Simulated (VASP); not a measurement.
**Geometry relaxation, with input and output: Ru (part 2 of 4)**

Ru (3 atoms in the cell); Kohn-Sham DFT of a periodic cell, revPBE, VASP PAW PBE potentials, recommended, no spin polarisation (VASP 6.6.1); cutoff 600 eV, 9×9×12 k-mesh, fermi-dirac of 0.1 eV. The structure was built on a prototype by a generator; it need not be a known phase.

Geometry of the input (Å; fractional positions):
```
4.2469  0.0000  0.0000
-2.1235  3.6779  0.0000
0.0000  0.0000  2.6034
Ru 0.0000  0.0000  0.0000
Ru 0.3333  0.6667  0.5000
Ru 0.6667  0.3333  0.5000
```

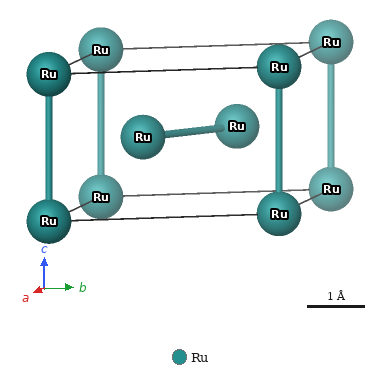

Figure 1. The starting structure (ball-and-stick view of the cell of the calculation, seen slightly off an axis).

**Parts of OUTCAR, continued**
```
   k-points           NKPTS =     84   k-points in BZ     NKDIM =     84   number of bands    NBANDS=     25
   number of dos      NEDOS =    301   number of ions     NIONS =      3
   total plane-waves  NPLWV =  31104
   dimension x,y,z NGX =    36 NGY =   36 NGZ =   24
   dimension x,y,z NGXF=    72 NGYF=   72 NGZF=   48
   ions per type =               3
   NGX,Y,Z   is equivalent  to a cutoff of  14.09, 14.09, 15.33 a.u.
   NGXF,Y,Z  is equivalent  to a cutoff of  28.18, 28.18, 30.65 a.u.
 SYSTEM =  unknown system
   PREC   = accura    normal or accurate (medium, high low for compatibility)
   ISTART =      0    job   : 0-new  1-cont  2-samecut
   ICHARG =      2    charge: 1-file 2-atom 10-const
   ISPIN  =      1    spin polarized calculation?
   LNONCOLLINEAR =      F non collinear calculations
   LSORBIT =      F    spin-orbit coupling
   LASPH  =      T    aspherical Exc in radial PAW
   ENCUT  =  600.0 eV  44.10 Ry    6.64 a.u.   8.48  8.48  5.20*2*pi/ulx,y,z
   NELM   =     60;   NELMIN=  2; NELMDL= -5     # of ELM steps
   EDIFF  = 0.1E-05   stopping-criterion for ELM
   LREAL  =      F    real-space projection
   EDIFFG = -.1E-01   stopping-criterion for IOM
   NSW    =     80    number of steps for IOM
   IBRION =      2    ionic relax: 0-MD 1-quasi-New 2-CG
   NFREE  =      1    steps in history (QN), initial steepest desc. (CG)
   ISIF   =      3    stress and relaxation
   ISYM   =      2    0-nonsym 1-usesym 2-fastsym
   POTIM  = 0.5000    time-step for ionic-motion
   TEBEG  =    0.0;   TEEND  =   0.0 temperature during run
   PSTRESS=    0.0 pullay stress
   NELECT =      42.0000    total number of electrons
   NUPDOWN=      -1.0000    fix difference up-down
   EMIN   =  10.00;   EMAX   =-10.00  energy-range for DOS
   EFERMI =   0.00;   METHOD = LEGACY
   ISMEAR =    -1;   SIGMA  =   0.10  broadening in eV -4-tet -1-fermi 0-gaus
   EFERMI_NEDOS =   21; number of points for ismear=-14 and -15
   IALGO  =     38    algorithm
   IMIX   =      4    mixing-type and parameters
     AMIX     =   0.40;   BMIX     =  1.00
     AMIX_MAG =   1.60;   BMIX_MAG =  1.00
  volume/ion in A,a.u.               =      13.55        91.47
  Fermi-wavevector in a.u.,A,eV,Ry     =   1.654829  3.127174 37.259015  2.738460
  Thomas-Fermi vector in A             =   2.743030
   LORBIT       =      0    0 simple, 1 ext, 2 COOP (PROOUT), +10 PAW based schemes
   GGA     = RE    functional components
   LHFCALC =     F    Hartree Fock is set to
   AEXX    =    0.0000 exact exchange contribution
   IVDW    =     0    specifies the selected vdW correction
   LEPSILON=     F    determine dielectric tensor
   LRPA    =     F    only Hartree local field effects (RPA)
 conjugate gradient relaxation of ions
 non-spin polarized calculation
  energy-cutoff  :      600.00
  volume of cell :       40.66
 maximum number of plane-waves:      1402
 NGX is ok and might be reduce to    36
   NGX = 17   NGY = 17   NGZ = 11

--------------------------------------- Ionic step        1  -------------------------------------------

 number of electron      42.0000000 magnetization

 Free energy of the ion-electron system (eV)
  ---------------------------------------------------
  ext. energy  EPLUGINS =         0.00000000
  ---------------------------------------------------
  free energy    TOTEN  =       -25.35870805 eV

  energy without entropy =      -25.24752872  energy(sigma->0) =      -25.30311838

------------------------ aborting loop because EDIFF is reached ----------------------------------------

  FORCE on cell =-STRESS in cart. coord.  units (eV):
  Direction    XX          YY          ZZ          XY          YZ          ZX
  --------------------------------------------------------------------------------------
  -------------------------------------------------------------------------------------
  Total        3.1817354      3.1817354      5.7653866      0.0000000      0.0000000      0.0000000
  in kB      125.3604541    125.3604541    227.1563721      0.0000000      0.0000000      0.0000000
  external PRESSURE =     159.2924268 kB  Pullay stress =       0.0000000 kB

 VOLUME and BASIS-vectors are now :
 -----------------------------------------------------------------------------
  energy-cutoff  :      600.00
  volume of cell :       40.66
      direct lattice vectors                 reciprocal lattice vectors
     4.246922430  0.000000000  0.000000000     0.235464626  0.135945565  0.000000000
    -2.123461215  3.677942713  0.000000000     0.000000000  0.271891130  0.000000000
     0.000000000  0.000000000  2.603363450     0.000000000  0.000000000  0.384118476

 POSITION                                       TOTAL-FORCE (eV/Angst)
 -----------------------------------------------------------------------------------
      0.00000      0.00000      0.00000         0.000000     -0.000000     -0.000000
     -0.00000      2.45196      1.30168        -0.000000      0.000000      0.000000
      2.12346      1.22598      1.30168         0.000000     -0.000000     -0.000000
 -----------------------------------------------------------------------------------
    total drift:                                0.000000      0.000000     -0.000000

  FREE ENERGIE OF THE ION-ELECTRON SYSTEM (eV)
  ---------------------------------------------------
  free  energy   TOTEN  =       -25.3587080467 eV

  energy  without entropy=      -25.2475287162  energy(sigma->0) =      -25.30311838

--------------------------------------- Ionic step        2  -------------------------------------------

 number of electron      41.9999996 magnetization

 E-fermi :   9.9218     XC(G=0): -12.9095     alpha+bet :-16.6084

 val. band max:        9.9206273761   @ k =   0.2222   0.1111   0.2500
 cond. band min:       9.9271596643   @ k =   0.2222   0.2222   0.5000
 fundamental gap:      0.0065322882
 Fermi energy:         9.9218008332

 k-point     1 :       0.0000    0.0000    0.0000
  band No.  band energies     occupation
      1     -33.2485      2.00000
      2     -33.2485      2.00000
      3     -32.9393      2.00000
      4     -32.9393      2.00000
      5     -32.8228      2.00000
      6     -32.6755      2.00000
      7     -32.6332      2.00000
      8     -32.6222      2.00000
      9     -32.6222      2.00000
     10       2.9363      2.00000
     11       5.1895      2.00000
     12       7.1506      2.00000
     13       7.1506      2.00000
     14       7.2174      2.00000
     15       7.2174      2.00000
     16       7.3606      2.00000
     17       7.8182      2.00000
     18       8.2766      2.00000
     19       8.2766      2.00000
     20       8.7158      1.99999
     21       8.7158      1.99999
     22       8.8291      1.99996
     23       8.8291      1.99996
     24      11.1618      0.00001
     25      11.1618      0.00001

 k-point     2 :       0.1111   -0.0000    0.0000
  band No.  band energies     occupation
      1     -33.2635      2.00000
      2     -33.2464      2.00000
      3     -32.9200      2.00000
      4     -32.9163      2.00000
      5     -32.8174      2.00000
      6     -32.6786      2.00000
      7     -32.6482      2.00000
      8     -32.6356      2.00000
      9     -32.6262      2.00000
     10       3.0975      2.00000
     11       5.2536      2.00000
     12       6.5261      2.00000
     13       6.7721      2.00000
     14       7.1299      2.00000
     15       7.5391      2.00000
     16       7.7836      2.00000
     17       7.9938      2.00000
     18       8.1966      2.00000
     19       8.4086      2.00000
     20       8.4562      2.00000
     21       8.4624      2.00000
     22       9.1791      1.99881
     23       9.2205      1.99820
     24      10.9640      0.00006
     25      11.1318      0.00001

 k-point     3 :       0.2222   -0.0000    0.0000
  band No.  band energies     occupation
      1     -33.2961      2.00000
      2     -33.2302      2.00000
      3     -32.8749      2.00000
      4     -32.8630      2.00000
      5     -32.8022      2.00000
      6     -32.7198      2.00000
      7     -32.6875      2.00000
      8     -32.6421      2.00000
      9     -32.6378      2.00000
     10       3.5572      2.00000
     11       5.3806      2.00000
     12       5.9107      2.00000
     13       6.5423      2.00000
     14       6.7790      2.00000
     15       7.4644      2.00000
     16       7.9742      2.00000
     17       8.1185      2.00000
     18       8.1998      2.00000
     19       8.3453      2.00000
     20       8.5783      2.00000
     21       8.8559      1.99995
     22       9.5935      1.92765
     23       9.7203      1.76482
     24      10.4593      0.00922
     25      11.0399      0.00003

 k-point     4 :       0.3333   -0.0000    0.0000
  band No.  band energies     occupation
      1     -33.3269      2.00000
      2     -33.1879      2.00000
      3     -32.8247      2.00000
      4     -32.8194      2.00000
      5     -32.8079      2.00000
      6     -32.7802      2.00000
      7     -32.7018      2.00000
      8     -32.6560      2.00000
      9     -32.6502      2.00000
     10       4.2338      2.00000
     11       5.1570      2.00000
     12       5.8862      2.00000
     13       6.4131      2.00000
     14       6.4635      2.00000
     15       7.2130      2.00000
     16       7.7089      2.00000
     17       7.9136      2.00000
     18       8.1674      2.00000
     19       8.4360      2.00000
     20       9.3834      1.99087
     21       9.5442      1.95521
     22       9.8257      1.44682
     23       9.9941      0.65367
     24      10.1687      0.15611
     25      10.8814      0.00014

 k-point     5 :       0.4444   -0.0000    0.0000
  band No.  band energies     occupation
      1     -33.3448      2.00000
      2     -33.1313      2.00000
      3     -32.9107      2.00000
      4     -32.7878      2.00000
      5     -32.7746      2.00000
      6     -32.7573      2.00000
      7     -32.7193      2.00000
      8     -32.6743      2.00000
      9     -32.6556      2.00000
     10       4.7772      2.00000
     11       5.1148      2.00000
     12       5.7368      2.00000
     13       6.4353      2.00000
     14       6.4704      2.00000
     15       6.8380      2.00000
     16       7.5125      2.00000
     17       7.8079      2.00000
     18       8.0399      2.00000
     19       8.7326      1.99999
     20       9.2211      1.99819
     21      10.0237      0.53058
     22      10.3533      0.02638
     23      10.4373      0.01147
     24      10.6522      0.00134
     25      10.6764      0.00106

 [... the levels of 18 k-points are left out ...]

 k-point    24 :       0.3333    0.3333    0.0833
  band No.  band energies     occupation
      1     -33.3120      2.00000
      2     -33.0613      2.00000
      3     -33.0613      2.00000
      4     -32.7809      2.00000
      5     -32.7809      2.00000
      6     -32.7350      2.00000
      7     -32.7350      2.00000
      8     -32.6847      2.00000
      9     -32.6539      2.00000
     10       4.7105      2.00000
     11       5.4607      2.00000
     12       5.4607      2.00000
     13       6.7392      2.00000
     14       6.7392      2.00000
     15       7.2511      2.00000
     16       7.6140      2.00000
     17       8.3296      2.00000
     18       8.3296      2.00000
     19       8.6108      2.00000
     20       8.6108      2.00000
     21       9.3762      1.99150
     22      10.2062      0.11000
     23      10.2062      0.11000
     24      10.5373      0.00424
     25      11.1884      0.00001

 [... further k-points ...]

------------------------ aborting loop because EDIFF is reached ----------------------------------------

  FORCE on cell =-STRESS in cart. coord.  units (eV):
  Direction    XX          YY          ZZ          XY          YZ          ZX
  --------------------------------------------------------------------------------------
  -------------------------------------------------------------------------------------
  Total       -8.4092142     -8.4092142     -8.2250760     -0.0000000     -0.0000000      0.0000000
  in kB     -274.4126354   -274.4126354   -268.4037665     -0.0000000     -0.0000000      0.0000000
  external PRESSURE =    -272.4096791 kB  Pullay stress =       0.0000000 kB

 VOLUME and BASIS-vectors are now :
 -----------------------------------------------------------------------------
  energy-cutoff  :      600.00
  volume of cell :       49.10
      direct lattice vectors                 reciprocal lattice vectors
     4.464216730  0.000000000  0.000000000     0.224003461  0.129328459 -0.000000000
    -2.232108365  3.866125096 -0.000000000    -0.000000000  0.258656917 -0.000000000
     0.000000000  0.000000000  2.844727828    -0.000000000  0.000000000  0.351527478

 POSITION                                       TOTAL-FORCE (eV/Angst)
 -----------------------------------------------------------------------------------
      2.23211      3.86613      2.84473        -0.000000     -0.000000      0.000000
     -0.00000      2.57742      1.42236        -0.000000      0.000000     -0.000000
      2.23211      1.28871      1.42236         0.000000     -0.000000      0.000000
 -----------------------------------------------------------------------------------
    total drift:                               -0.000000      0.000000     -0.000000

  FREE ENERGIE OF THE ION-ELECTRON SYSTEM (eV)
  ---------------------------------------------------
  free  energy   TOTEN  =       -24.8643432723 eV

  energy  without entropy=      -24.7163364035  energy(sigma->0) =      -24.79033984

--------------------------------------- Ionic step        3  -------------------------------------------

 number of electron      42.0000003 magnetization

------------------------ aborting loop because EDIFF is reached ----------------------------------------

  FORCE on cell =-STRESS in cart. coord.  units (eV):
  Direction    XX          YY          ZZ          XY          YZ          ZX
  --------------------------------------------------------------------------------------
  -------------------------------------------------------------------------------------
  Total       -0.9128659     -0.9128659      0.5271860     -0.0000000     -0.0000000      0.0000000
  in kB      -34.0072570    -34.0072570     19.6394132     -0.0000000     -0.0000000      0.0000000
  external PRESSURE =     -16.1250336 kB  Pullay stress =       0.0000000 kB

 VOLUME and BASIS-vectors are now :
 -----------------------------------------------------------------------------
  energy-cutoff  :      600.00
  volume of cell :       43.01
      direct lattice vectors                 reciprocal lattice vectors
     4.309979767  0.000000000  0.000000000     0.232019651  0.133956608 -0.000000000
    -2.154989883  3.732551968 -0.000000000    -0.000000000  0.267913216 -0.000000000
     0.000000000  0.000000000  2.673405761    -0.000000000  0.000000000  0.374054704

 POSITION                                       TOTAL-FORCE (eV/Angst)
 -----------------------------------------------------------------------------------
      0.00000      0.00000      0.00000         0.000000      0.000000     -0.000000
     -0.00000      2.48837      1.33670         0.000000      0.000000     -0.000000
      2.15499      1.24418      1.33670        -0.000000     -0.000000      0.000000
 -----------------------------------------------------------------------------------
    total drift:                                0.000000      0.000000     -0.000000

  FREE ENERGIE OF THE ION-ELECTRON SYSTEM (eV)
  ---------------------------------------------------
  free  energy   TOTEN  =       -25.4718116627 eV

  energy  without entropy=      -25.3518482254  energy(sigma->0) =      -25.41182994

--------------------------------------- Ionic step        4  -------------------------------------------

 number of electron      42.0000005 magnetization

------------------------ aborting loop because EDIFF is reached ----------------------------------------

  FORCE on cell =-STRESS in cart. coord.  units (eV):
  Direction    XX          YY          ZZ          XY          YZ          ZX
  --------------------------------------------------------------------------------------
  -------------------------------------------------------------------------------------
  Total       -0.7285036     -0.7285036      0.7563670     -0.0000000      0.0000000      0.0000000
  in kB      -27.2133942    -27.2133942     28.2542372     -0.0000000      0.0000000      0.0000000
  external PRESSURE =      -8.7241837 kB  Pullay stress =       0.0000000 kB

 VOLUME and BASIS-vectors are now :
 -----------------------------------------------------------------------------
  energy-cutoff  :      600.00
  volume of cell :       42.89
      direct lattice vectors                 reciprocal lattice vectors
     4.306875370  0.000000000  0.000000000     0.232186891  0.134053164 -0.000000000
    -2.153437685  3.729863481 -0.000000000    -0.000000000  0.268106327 -0.000000000
     0.000000000  0.000000000  2.669957484    -0.000000000  0.000000000  0.374537799
```

The revPBE cell relaxation behind this (3 atoms in its input) needed 3.6 min (wall time) on one MPI rank of Intel Xeon 6975P-C (Granite Rapids). Command: `mpirun -np 1 vasp_std > vasp.out`. The host was shared, so the time is rough.
